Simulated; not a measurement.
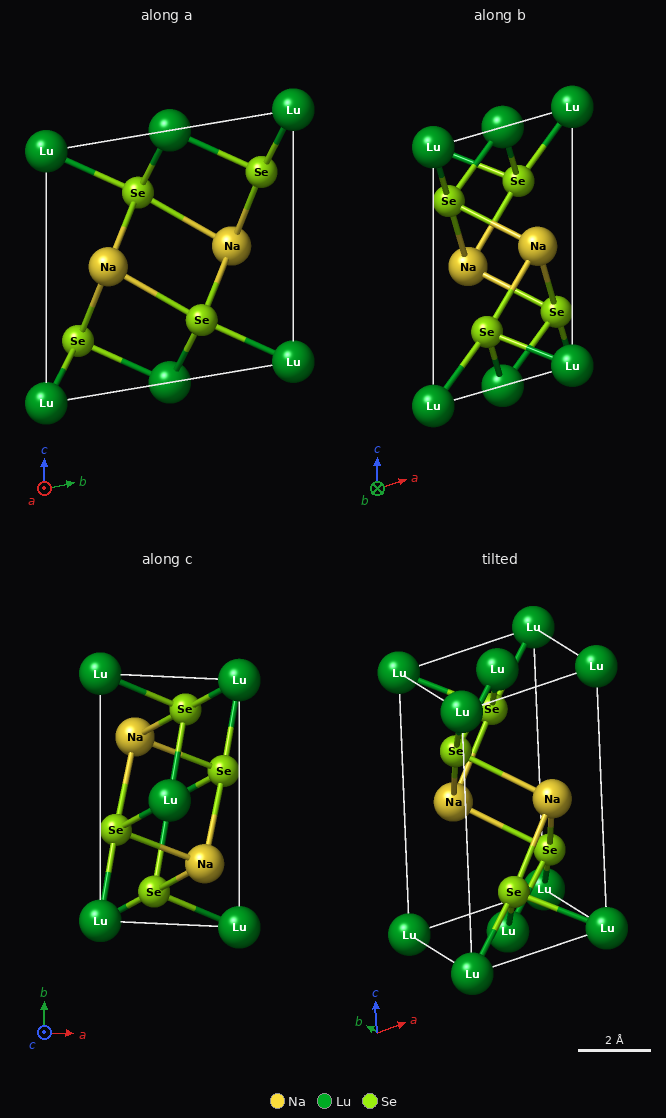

View along the a axis, along the b axis, along the c axis and slightly off an axis, drawn as a ball-and-stick model. The lines enclose the unit cell; boundary atoms appear with their images.

Lattice parameters: a = 4.0719 Å, b = 7.0469 Å, c = 7.3747 Å, α = 80.803°, β = 74.031°, γ = 89.997°.

Set out the cell and atoms as a CIF in P1 with every atom of the cell, with free fractional coordinates to two decimals.

```cif
data_structure
_symmetry_space_group_name_H-M 'P 1'
_symmetry_Int_Tables_number 1
_cell_length_a 4.0719
_cell_length_b 7.0469
_cell_length_c 7.3747
_cell_angle_alpha 80.803
_cell_angle_beta 74.031
_cell_angle_gamma 89.997
_cell_volume 200.61
loop_
_atom_site_label
_atom_site_type_symbol
_atom_site_fract_x
_atom_site_fract_y
_atom_site_fract_z
_atom_site_occupancy
Na1 Na 0.25 0.75 0.50 1
Lu1 Lu 0.00 0.00 0.00 1
Se1 Se 0.61 0.87 0.77 1
Se2 Se 0.89 0.63 0.23 1
Na2 Na 0.75 0.25 0.50 1
Lu2 Lu 0.50 0.50 0.00 1
Se3 Se 0.11 0.37 0.77 1
Se4 Se 0.39 0.13 0.23 1
```

The starting point was a structure type filled with these elements by a generator (whether the compound takes this form wasn't checked). It is drawn as it came out of a relaxation with DFT PBE, scalar-relativistic, plane waves, PAW.

The PBE cell relaxation behind this (8 atoms in its input) took 3.7 min (wall time) on 2 threads (processor not recorded). The program was a development build.
